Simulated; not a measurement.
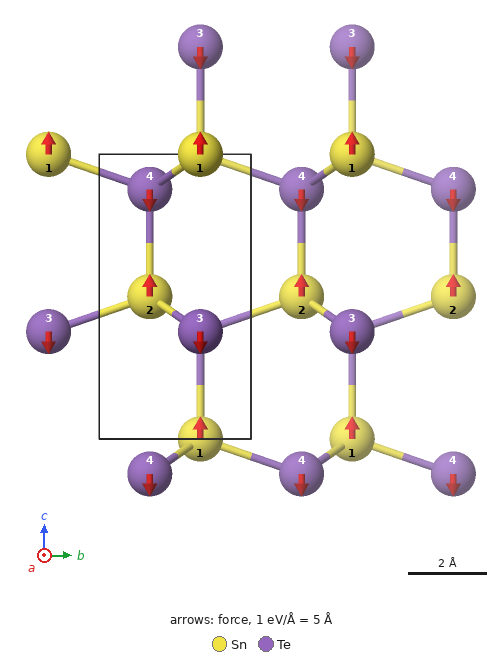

Starting geometry of crystalline SnTe (built on the BeO-186 type type) with the computed forces as red arrows. A ball-and-stick model of the cell of the calculation, repeated 1 × 2 × 1 with one cell outlined, seen along the a axis.

Method: DFT, PBEsol, plane waves, PAW.

Input file:
```yaml
crystal:
  lattice:
    - [4.51354467, 0.0, 0.0]
    - [-2.25677234, 3.90884435, 0.0]
    - [0.0, 0.0, 7.3308568]
  atoms:
    - { symbol: Sn, position: [0.33333333, 0.66666667, 0.00016017] }
    - { symbol: Sn, position: [0.66666667, 0.33333333, 0.50016017] }
    - { symbol: Te, position: [0.33333333, 0.66666667, 0.37733983] }
    - { symbol: Te, position: [0.66666667, 0.33333333, 0.87733983] }
kpoints:
  mp_grid: { grid: [6, 6, 4] }
hamiltonian:
  xc: pbesol
scf:
  occupations: { method: fermi_dirac, width: 0.03 }
relax:
  f_tol: 0.01
  cell: {}
  max_steps: 120
output:
  write_density: true
  write_potential: true
  elf: true
  volumetric_format: npy
```

Command:
```bash
dft run input.yaml --threads 2 --pin off --max-ram 2211MiB --backend cpu --events-out ev --progress --plain --runs-dir out
```

Is this structure relaxed? If not, where do the atoms go?

It isn't relaxed: the largest force vector, on Sn atoms, is 0.12 eV/Å. Measured relative to the changing cell, the final displacements run against the starting forces (cosine between the two patterns −1.00). The energy falls by 561 meV per atom in 12 accepted moves (15 points after the start). The largest force component goes from 0.12 to 0.00037 eV/Å. Pressure: 15.74 GPa at the start and −0.01 GPa at the end. The line search rejected the trial step at point 8 of the run, counted from 0. The SCF was repeated twice at an unchanged geometry on a basis and grid sized afresh for the cell, which shifted the energy by 8.7 meV per atom at most. The largest moves relative to the cell, 0.39 Å, are those of Sn1, Sn2, Te3 and Te4. Sn2 goes along −c. Largest moves by element: Sn 0.39 Å, Te 0.39 Å. The volume changes by +20.8 %, with a = b 4.514 → 5.328 Å (+18.1 %), c 7.331 → 6.352 Å (−13.4 %). Some distances before and after: Sn1–Te3 4.566 → 3.178 Å, Sn1–Te3 (another image) 2.765 → 3.174 Å, Sn1–Te4 2.757 → 3.076 Å. New near contacts form: Sn1–Te3 (4.57 → 3.18 Å), Sn2–Te4 (4.57 → 3.18 Å). Among the angles between lasting bonds that change: Sn1–Te3–Sn2 109.1° → 90.0°, Te3–Sn1–Te4 109.1° → 90.0°, Sn2–Te3–Sn2 109.9° → 120.0°. The space group (tolerance 0.01 Å) goes from P6_3mc (No. 186) to P6_3/mmc (No. 194). Cost: 22 s on 2 threads of AMD EPYC 9R45 96-Core Processor (Zen 5) (shared host), peak memory 0.5 GiB.
